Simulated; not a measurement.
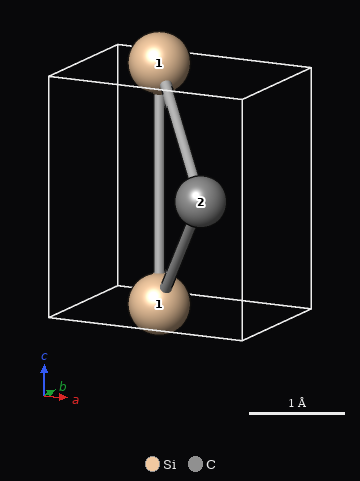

Figure 1. The input geometry (ball-and-stick view of the cell of the calculation, seen slightly off an axis; atoms are numbered from 1 in the order of the input).

# Geometry relaxation of SiC

System: SiC (P-6m2, 2 atoms in the cell).
Method: DFT PBE, scalar-relativistic, plane waves, PAW, no spin polarisation.

The structure was made by a generator, so it may or may not be a known phase. Figures and captions count atoms from 1; the log counts them from 0 in places.

**What the program printed**
```
Engine: dft, x86_64-unknown-linux-gnu
Pseudopotentials: kind: paw
Pseudopotential: Si, paw, valence charge 4, recommended cutoff 420 eV (normal), Si.paw
Pseudopotential: C, paw, valence charge 4, recommended cutoff 420 eV (normal), C.paw
Functional definition: PBE
  parameter kappa = 0.804
  parameter beta = 0.06672455060314922
  exchange = pbe_x(kappa = kappa, mu = beta*pi^2/3)
  correlation = pbe_c(beta = beta)
Crystal: 2 atoms, lattice volume = 18.181 Å³
Basis set: ecut = 420 eV, 369 PW (Γ), exchange–correlation on 40×40×36 points (8 copies of the dense FFT grid, shifted against one another)
Bands: 8, of which v1, the nominal top of the filled ones, is band 4 counted from 1 (3 counted from 0)
Symmetry: 12 space group operations
Space group: P-6m2 (ITA 187), of the structure as read, at distance tolerance 2.6e-5 Å
k-points: 732 of 12672 (time reversal used)
Non-local potential: Si, projectors of the file, l = 0: 2, l = 1: 2, l = 2: 2
Non-local potential: C, projectors of the file, l = 0: 2, l = 1: 2, l = 2: 1
PAW form: soft (Blöchl's): semilocal exchange-correlation on the pseudo side does not see the compensation charge
PAW one-centre angular grid: Si, 110 points (default); XC on 64 Gauss nodes
PAW one-centre angular grid: C, 110 points (default); XC on 64 Gauss nodes
Initial density: superposition of atomic densities (neutral atoms: chi_scale 0, normalization atom), corrected by the library's trained network
Initial wavefunctions: pseudopotential atomic-orbital guess
Functional: x = pbe(κ = 0.804, μ = 0.2195149727645171), c = pbe(β = 0.06672455060314922)
SCF iter   1: F=—  HF=-884.557141 eV  |F-HF|=—  |Δ(HF+E_count)|=         —  Δρ=1.12e-2  dr2=1.94e-2  ethr=1.77e-3  ⟨swp⟩=5.1  Hψ=44556  notcnv=0
preconditioner: auto → none  [metal: Δε(μ)=0.036 eV  Ē_g=13.637 eV  σ=0.100 eV  W_gap=0.20  n_scr=0 (ndim 8)  ℏωp=24.6 eV  f_vac=0.000  D(μ)=0.51/eV (n_scr^D=0)]
SCF iter   2: F=—  HF=-884.552881 eV  |F-HF|=—  |Δ(HF+E_count)|=   4.26e-3  Δρ=4.62e-3  dr2=2.39e-3  ethr=2.42e-4  ⟨swp⟩=1.2  Hψ=11901  notcnv=0  defer=1
SCF iter   3: F=—  HF=-884.552483 eV  |F-HF|=—  |Δ(HF+E_count)|=   3.98e-4  Δρ=1.96e-3  dr2=3.00e-4  ethr=2.99e-5  ⟨swp⟩=2.2  Hψ=8350  notcnv=0  defer=1
SCF iter   4: F=—  HF=-884.552525 eV  |F-HF|=—  |Δ(HF+E_count)|=   4.19e-5  Δρ=7.07e-4  dr2=3.62e-5  ethr=3.75e-6  ⟨swp⟩=1.0  Hψ=5745  notcnv=0  defer=1
SCF iter   5: F=—  HF=-884.552540 eV  |F-HF|=—  |Δ(HF+E_count)|=   1.48e-5  Δρ=1.18e-4  dr2=9.60e-7  ethr=4.53e-7  ⟨swp⟩=1.9  Hψ=7886  notcnv=0  defer=1
SCF iter   6: F=-884.552540 eV  HF=-884.552540 eV  |F-HF|=6.18e-9  |Δ(HF+E_count)|=   4.00e-7  Δρ=1.06e-5  dr2=6.29e-9  ethr=1.25e-9  ⟨swp⟩=9.3  Hψ=41174  notcnv=0
SCF 1 converged in 6 iterations: F = -884.552540 eV  dr2 = 6.29e-9
  greatest PAW one-centre occupation: 0.671 electrons in one spin orbital (limit 2), on the C atom at site 1 (counted from 0), in its partial waves of l = 0
relax step   1: F+E_penalty+E_count = -884.55253994 eV  Δ(F+E_penalty+E_count) = +0.000e0 eV  max|allowed force component| = 1.480e-16 eV/Å  Δτ_max = 0.0000 Å  P = +1.029 GPa  Ω = 18.181 Å³  (6 SCF iters, dr2 threshold 1.00e-7 eV, accepted)
Crystal: 2 atoms, lattice volume = 18.202 Å³
Initial density: handed on by an earlier stage of this run
Initial wavefunctions: those handed on with the density
iter 1 solved again at ethr=1.66e-6 eV; its pass at ethr=3.10e-3 eV (dr2=1.33e-4 eV) is discarded
SCF iter   1: F=—  HF=-884.553290 eV  |F-HF|=—  |Δ(HF+E_count)|=         —  Δρ=9.39e-4  dr2=1.26e-4  ethr=1.66e-6  ⟨swp⟩=2.4  Hψ=47786  notcnv=0
preconditioner: auto → none  [metal: Δε(μ)=0.018 eV  Ē_g=13.647 eV  σ=0.100 eV  W_gap=0.10  n_scr=0 (ndim 8)  ℏωp=24.6 eV  f_vac=0.000  D(μ)=0.51/eV (n_scr^D=0)]
SCF iter   2: F=—  HF=-884.553266 eV  |F-HF|=—  |Δ(HF+E_count)|=   2.42e-5  Δρ=3.78e-4  dr2=1.52e-5  ethr=1.57e-6  ⟨swp⟩=2.1  Hψ=8486  notcnv=0
SCF iter   3: F=—  HF=-884.553263 eV  |F-HF|=—  |Δ(HF+E_count)|=   2.56e-6  Δρ=1.60e-4  dr2=2.49e-6  ethr=1.89e-7  ⟨swp⟩=2.2  Hψ=8280  notcnv=0
SCF iter   4: F=-884.553263 eV  HF=-884.553263 eV  |F-HF|=1.81e-9  |Δ(HF+E_count)|=   2.13e-7  Δρ=2.88e-5  dr2=7.15e-8  ethr=2.50e-9  ⟨swp⟩=6.2  Hψ=31669  notcnv=0
SCF 2 converged in 4 iterations: F = -884.553263 eV  dr2 = 7.15e-8
relax step   2: F+E_penalty+E_count = -884.55326305 eV  Δ(F+E_penalty+E_count) = -7.231e-4 eV  max|allowed force component| = 2.961e-16 eV/Å  Δτ_max = 0.0000 Å  P = +0.586 GPa  Ω = 18.202 Å³  energy of the carried Pulay correction = -2.766e-5 eV  (4 SCF iters, dr2 threshold 2.00e-7 eV, accepted)
Crystal: 2 atoms, lattice volume = 18.250 Å³
iter 1 solved again at ethr=8.54e-7 eV; its pass at ethr=3.10e-3 eV (dr2=6.84e-5 eV) is discarded
SCF iter   1: F=—  HF=-884.553295 eV  |F-HF|=—  |Δ(HF+E_count)|=         —  Δρ=5.49e-4  dr2=6.78e-5  ethr=8.54e-7  ⟨swp⟩=1.0  Hψ=44430  notcnv=0
preconditioner: auto → none  [metal: Δε(μ)=0.004 eV  Ē_g=13.619 eV  σ=0.100 eV  W_gap=0.02  n_scr=0 (ndim 8)  ℏωp=24.6 eV  f_vac=0.000  D(μ)=0.51/eV (n_scr^D=0)]
SCF iter   2: F=—  HF=-884.553284 eV  |F-HF|=—  |Δ(HF+E_count)|=   1.10e-5  Δρ=1.91e-4  dr2=6.91e-6  ethr=8.48e-7  ⟨swp⟩=2.3  Hψ=8348  notcnv=0
SCF iter   3: F=—  HF=-884.553282 eV  |F-HF|=—  |Δ(HF+E_count)|=   2.08e-6  Δρ=4.13e-5  dr2=2.01e-7  ethr=8.63e-8  ⟨swp⟩=2.3  Hψ=8264  notcnv=0
SCF iter   4: F=-884.553282 eV  HF=-884.553282 eV  |F-HF|=7.84e-10  |Δ(HF+E_count)|=   2.61e-8  Δρ=3.47e-6  dr2=9.84e-10  ethr=2.50e-9  ⟨swp⟩=7.9  Hψ=35377  notcnv=0
SCF 3 converged in 4 iterations: F = -884.553282 eV  dr2 = 9.84e-10
relax step   3: F+E_penalty+E_count = -884.55328223 eV  Δ(F+E_penalty+E_count) = -1.918e-5 eV  max|allowed force component| = 2.591e-16 eV/Å  Δτ_max = 0.0000 Å  P = +0.056 GPa  Ω = 18.250 Å³  energy of the carried Pulay correction = -1.039e-4 eV  (4 SCF iters, dr2 threshold 2.00e-7 eV, accepted)
Crystal: 2 atoms, lattice volume = 18.255 Å³
iter 1 solved again at ethr=9.72e-9 eV; its pass at ethr=3.10e-3 eV (dr2=7.78e-7 eV) is discarded
SCF iter   1: F=—  HF=-884.553269 eV  |F-HF|=—  |Δ(HF+E_count)|=         —  Δρ=5.89e-5  dr2=7.72e-7  ethr=9.72e-9  ⟨swp⟩=1.0  Hψ=44426  notcnv=0
preconditioner: auto → none  [metal: Δε(μ)=0.003 eV  Ē_g=13.618 eV  σ=0.100 eV  W_gap=0.02  n_scr=0 (ndim 8)  ℏωp=24.6 eV  f_vac=0.000  D(μ)=0.51/eV (n_scr^D=0)]
SCF iter   2: F=—  HF=-884.553275 eV  |F-HF|=—  |Δ(HF+E_count)|=   6.28e-6  Δρ=2.07e-5  dr2=7.93e-8  ethr=9.65e-9  ⟨swp⟩=2.2  Hψ=8334  notcnv=0
SCF iter   3: F=-884.553275 eV  HF=-884.553275 eV  |F-HF|=3.09e-10  |Δ(HF+E_count)|=   2.31e-8  Δρ=4.94e-6  dr2=2.49e-9  ethr=1.13e-10  ⟨swp⟩=7.0  Hψ=25827  notcnv=0
SCF 4 converged in 3 iterations: F = -884.553275 eV  dr2 = 2.49e-9
relax step   4: F+E_penalty+E_count = -884.55327484 eV  Δ(F+E_penalty+E_count) = +7.390e-6 eV  max|allowed force component| = 1.110e-16 eV/Å  Δτ_max = 0.0000 Å  P = +0.000 GPa  Ω = 18.255 Å³  energy of the carried Pulay correction = -1.123e-4 eV  (3 SCF iters, dr2 threshold 9.04e-9 eV, accepted)
Initial wavefunctions: pseudopotential atomic-orbital guess (no wavefunctions were taken with the density)
iter 1 solved again at ethr=2.00e-8 eV; its pass at ethr=3.10e-3 eV (dr2=1.60e-6 eV) is discarded
SCF iter   1: F=—  HF=-884.553388 eV  |F-HF|=—  |Δ(HF+E_count)|=         —  Δρ=2.07e-5  dr2=1.20e-8  ethr=2.00e-8  ⟨swp⟩=3.0  Hψ=62099  notcnv=0
preconditioner: auto → none  [metal: Δε(μ)=0.002 eV  Ē_g=13.618 eV  σ=0.100 eV  W_gap=0.01  n_scr=0 (ndim 8)  ℏωp=24.6 eV  f_vac=0.000  D(μ)=0.51/eV (n_scr^D=0)]
SCF iter   2: F=—  HF=-884.553395 eV  |F-HF|=—  |Δ(HF+E_count)|=   6.56e-6  Δρ=1.01e-5  dr2=3.01e-9  ethr=1.49e-10  ⟨swp⟩=2.0  Hψ=8760  notcnv=0
SCF iter   3: F=—  HF=-884.553395 eV  |F-HF|=—  |Δ(HF+E_count)|=   7.79e-9  Δρ=2.78e-6  dr2=8.12e-10  ethr=3.77e-11  ⟨swp⟩=2.7  Hψ=9050  notcnv=0
SCF iter   4: F=-884.553395 eV  HF=-884.553395 eV  |F-HF|=1.48e-12  |Δ(HF+E_count)|=  1.44e-10  Δρ=3.90e-7  dr2=1.56e-11  ethr=1.00e-12  ⟨swp⟩=4.2  Hψ=26422  notcnv=0
SCF 5 converged in 4 iterations: F = -884.553395 eV  dr2 = 1.56e-11
relax step   5: F+E_penalty+E_count = -884.55339482 eV  Δ(F+E_penalty+E_count) = -1.200e-4 eV  max|allowed force component| = 7.401e-17 eV/Å  Δτ_max = 0.0000 Å  P = +0.010 GPa  Ω = 18.255 Å³  stress off target by 2.30e-2 GPa  SCF on the basis re-selected at this cell (its energy is not comparable with the rows above)  (4 SCF iters)
```

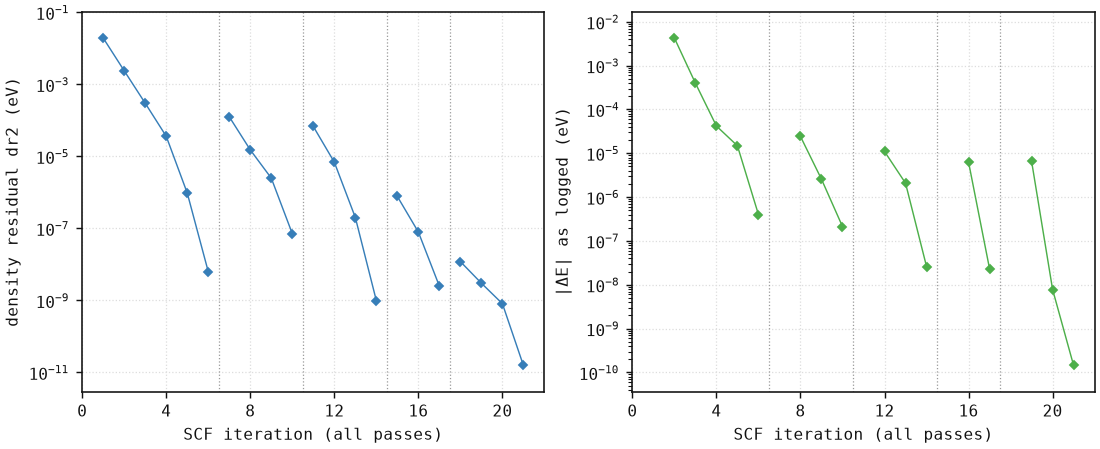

Figure 2. Convergence of the self-consistent field: density residual dr2 and size of the energy change against the SCF iteration. The dotted lines part the SCF passes of the relaxation: geometry steps, rejected trials and re-solves on a re-selected basis. The 5 passes take 3 to 6 iterations each, 21 in all.

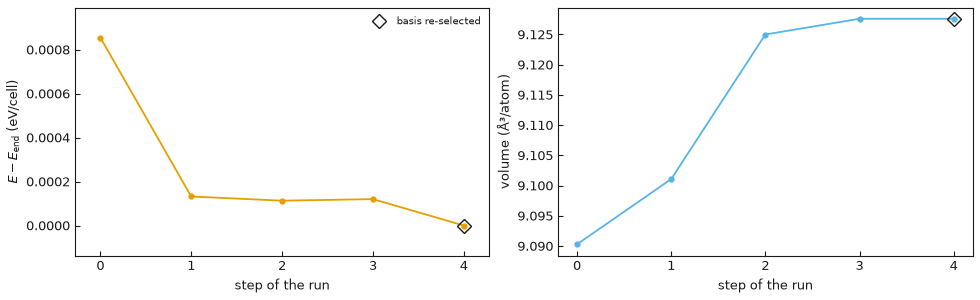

Figure 3. Progress of the relaxation, step by step (the first geometry is step 0 here and step 1 in the log).

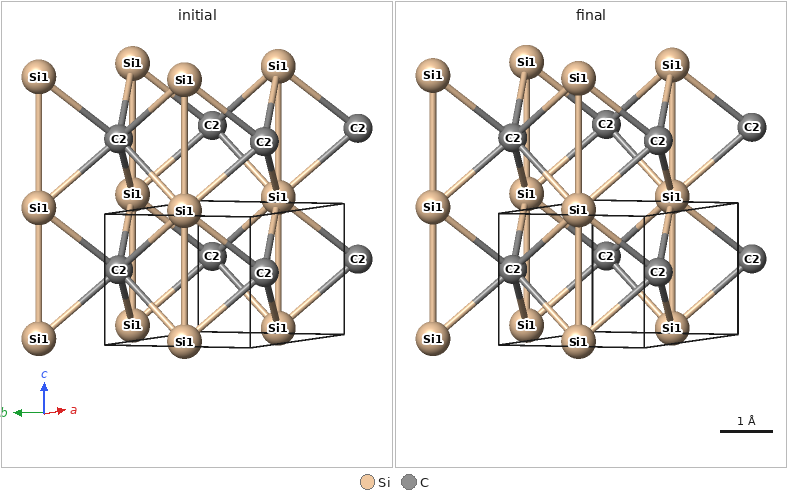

Figure 4. Before (left) and after (right) the relaxation, at one scale (ball-and-stick view of the cell of the calculation, repeated 2 × 2 × 2, seen at an oblique angle). The atoms keep their places relative to the cell (all moves are under 0.005 Å). The volume changes by +0.4 %, with a = b 2.865 → 2.863 Å (−0.1 %), c 2.558 → 2.571 Å (+0.5 %). Distances before and after: Si1–Si1 2.558 → 2.571 Å. The space group stays P-6m2 (No. 187). The energy falls by 0.7 meV per cell of the calculation in 3 geometry steps. All forces vanish by symmetry, so only the cell relaxes. Pressure: 1.03 GPa at the start and 0.01 GPa at the end. A last SCF at the same geometry on a re-selected plane-wave basis shifts the energy by −0.1 meV per cell of the calculation. (Atoms are counted from 1 in the order of the input.)

```
basis re-selected at this cell: Δ(F+E_penalty+E_count) = -1.200e-4 eV, ΔP = +0.009 GPa vs the last step (what re-selecting the basis moved, of the pressure what is left beyond the Pulay correction that the steps carried, after the strain that the cell walked since its last selection, with what the two solves' SCF thresholds leave and, on support functions, any second-order correction that the steps lacked; it is no measure of the basis error at this ecutwfc). This SCF's stress stands 2.30e-2 GPa from its target on what of the cell is left free (relax.cell.stress_tol is 5.00e-2 GPa) and its largest allowed force component is 7.40e-17 eV/Å (relax.f_tol is 1.00e-2 eV/Å): within both
SCF converged after 4 iterations
Free energy (F): -884.553395 eV
Harris-Foulkes:  -884.553395 eV  (|F-HF|=1.48e-12)
Internal energy: -884.550832 eV  (E = F + TS)
E sigma→0 (E₀):  -884.552113 eV
Entropy (-TS):   -0.002563 eV (-1.281 meV/atom)
Fermi energy:    12.512542 eV
--- Per-component energies (eV) ---
  E_band       = 45.826278
  E_kinetic    = 133.532799
  E_local      = -62.084211  (includes V_loc(G=0)·N_el)
  E_nonlocal   = 50.878956
  E_hartree    = 20.392311
  E_xc         = -105.259223
  E_vxc        = -109.168728  (∫ρ·V_xc dr)
  E_paw        = -611.067303  (= ΣΔE_a)
  E_vpaw       = -8.117185  (= ΣTr[D̂ρ^β])
  E_aug_tail   = 0.000011  (compensation charges beyond the density's cutoff)
  E_ewald      = -310.944172
  E_smearing   = -0.002563  (= −TS)
  E_closure    = 0.000000  (closes the sum)
  Σ components = -884.553395   (vs F -884.553395, Δ=0.00e0)
--- Forces (eV/Å), atoms counted from 1 ---
  atom   1  Si     0.00000000     0.00000000     0.00000000
  atom   2  C     -0.00000000     0.00000000     0.00000000
  max |Σ_I F_I| component: 1.48e-16 eV/Å
--- Stress (GPa, compression-positive) ---
        0.003171      -0.000000       0.000000
       -0.000000       0.003171       0.000000
        0.000000       0.000000       0.022957
  P = ⅓ Tr σ = 0.0098 GPa (0.098 kbar)
--- Band table (eV; the first three rows and the last of 732) ---
  k-point 0: bands = ["-5.0254", "11.6866", "11.6866", "11.7943", "16.4408", "18.2442", "19.1607", "19.1607"]
  k-point 1: bands = ["-4.9837", "11.3847", "11.7172", "11.7172", "16.6589", "18.4602", "19.1989", "19.1989"]
  k-point 2: bands = ["-4.8587", "10.4137", "11.8084", "11.8084", "17.0289", "19.1170", "19.3132", "19.3132"]
  k-point 731: bands = ["3.7966", "5.3613", "5.9124", "8.5794", "10.3164", "10.9025", "23.4592", "26.1595"]
--- Relaxed structure (4 steps of the walk, 4 accepted, 1 SCFs on fresh bases) ---
  F+E_penalty+E_count = -884.55339482 eV   max|allowed force component| = 7.401e-17 eV/Å   (the final SCF, on the basis selected at the relaxed cell)
  cell:  # Å, volume = 18.2552 Å³
    - [2.863210320957013, 2.8852674939762493e-11, 0.0]
    - [-1.4316051605034934, 2.4796128743121426, 0.0]
    - [0.0, 0.0, 2.5712797762517536]
  atoms:
    - { symbol: Si, position: [0.33333333333333337, 0.6666666666666667, 0.0] }
    - { symbol: C, position: [0.6666666666666666, 0.3333333333333333, 0.5] }
```

**Trajectory as extended XYZ (Å, eV, eV/Å), 5 frames, from step=1 to step=5**
```
2
Lattice="2.8647 0.0000 0.0000 -1.4323 2.4809 0.0000 0.0000 0.0000 2.5581" Properties=species:S:1:pos:R:3:forces:R:3 step=1 energy=-884.55254 pressure_GPa=1.03
Si    0.0000    1.6539    0.0000    0.0000   0.0000   0.0000
C     1.4323    0.8270    1.2791    0.0000   0.0000   0.0000
2
Lattice="2.8602 0.0000 0.0000 -1.4301 2.4770 0.0000 0.0000 0.0000 2.5691" Properties=species:S:1:pos:R:3:forces:R:3 step=2 energy=-884.55326 pressure_GPa=0.59
Si    0.0000    1.6514    0.0000    0.0000   0.0000   0.0000
C     1.4301    0.8257    1.2846    0.0000   0.0000   0.0000
2
Lattice="2.8629 0.0000 0.0000 -1.4314 2.4793 0.0000 0.0000 0.0000 2.5711" Properties=species:S:1:pos:R:3:forces:R:3 step=3 energy=-884.55328 pressure_GPa=0.06
Si    0.0000    1.6529    0.0000    0.0000   0.0000   0.0000
C     1.4314    0.8264    1.2856    0.0000   0.0000   0.0000
2
Lattice="2.8632 0.0000 0.0000 -1.4316 2.4796 0.0000 0.0000 0.0000 2.5713" Properties=species:S:1:pos:R:3:forces:R:3 step=4 energy=-884.55327 pressure_GPa=0.00
Si    0.0000    1.6531    0.0000    0.0000   0.0000   0.0000
C     1.4316    0.8265    1.2856    0.0000   0.0000   0.0000
2
Lattice="2.8632 0.0000 0.0000 -1.4316 2.4796 0.0000 0.0000 0.0000 2.5713" Properties=species:S:1:pos:R:3:forces:R:3 step=5 energy=-884.55340 pressure_GPa=0.01
Si    0.0000    1.6531    0.0000    0.0000   0.0000   0.0000
C     1.4316    0.8265    1.2856    0.0000   0.0000   0.0000
```

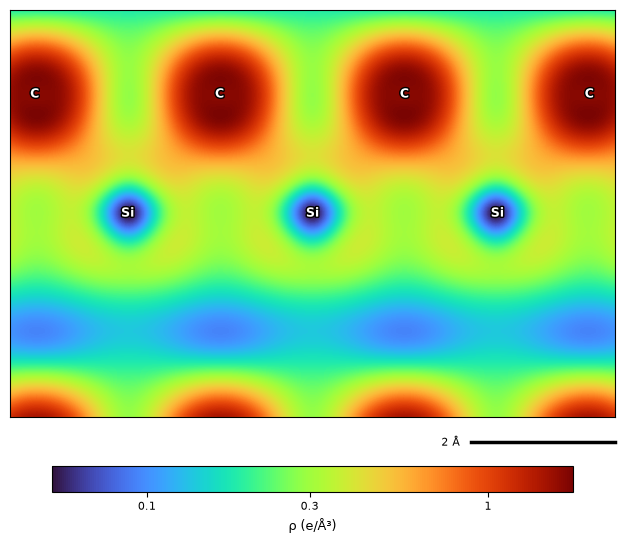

Figure 5. Valence electron density on the (110) plane of the conventional cell. Atoms in the plane: Si and C. Si–C (2.09 Å): ρ at the midpoint is about 0.59 e/Å³. Si–Si (2.57 Å): ρ is about 0.3 e/Å³ halfway, a local maximum along the line. Away from the nuclei the density in this plane falls to 0.09 e/Å³ at its lowest. In a PAW calculation such maps are meaningful between the atoms, not at the nuclei.

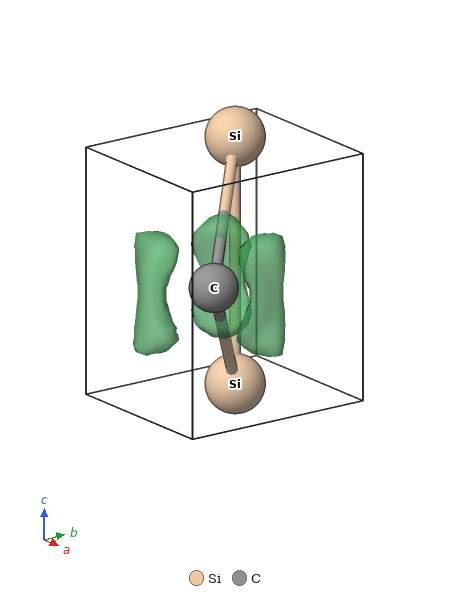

Figure 6. Isosurface of the electron localisation function at 0.8 (green), seen slightly off an axis. Only the valence region is drawn (cores and ρ < 0.01 e/Å³ removed). Sticks mark near contacts. The outline is the cell set on symmetry axes. The ELF exceeds this value in three regions between bonded C–Si atoms (shared pairs), counted in one cell of 2 atoms. Along the contacts the grid gives the following. Si–Si (2.57 Å): the ELF is about 0.25 at the midpoint.

The run was set up as follows.

**The input**
```yaml
crystal:
  lattice:
    - [2.8646978695, 0.0, 0.0]
    - [-1.4323489348, 2.4809011292, 0.0]
    - [0.0, 0.0, 2.5581102494]
  atoms:
    - { symbol: Si, position: [0.3333333333, 0.6666666667, 0.0] }
    - { symbol: C, position: [0.6666666667, 0.3333333333, 0.5] }
basis:
  ecutwfc: 420
kpoints:
  mp_grid: { grid: [24, 24, 22] }
hamiltonian:
  xc: pbe
scf:
  occupations: { method: gaussian, width: 0.1 }
output:
  forces: true
  stress: true
  eigenvalues: true
  write_density: true
  write_potential: true
  elf: true
  volumetric_format: npy
relax:
  adjacent_minimum: "off"
  f_tol: 0.01
  max_steps: 80
  cell: { stress_tol: 0.05 }
```

Launch command:
```bash
dft run input.yaml --threads 1 --pin off --max-ram 2560MiB --backend cpu --events-out ev --progress --plain --runs-dir out
```

**Key numbers**

```tsv
quantity	value
outcome	converged
space group (tolerance 0.01 Å)	P-6m2 (187)
electrons treated	8
free energy	−884.5534 eV
Fermi energy	12.513 eV
gap on the k-point mesh	none (metallic)
pressure	0.01 GPa
final volume	18.26 Å³
largest force (length of the vector) at the end	under 0.001 eV/Å
final cell	a = 2.863 Å, b = 2.863 Å, c = 2.571 Å, α = 90.00°, β = 90.00°, γ = 120.00°
hardware	1 thread of Intel Xeon @ 2.70GHz, 189 GiB of memory available, shared host
wall time	73 s
peak memory	0.51 GiB
```
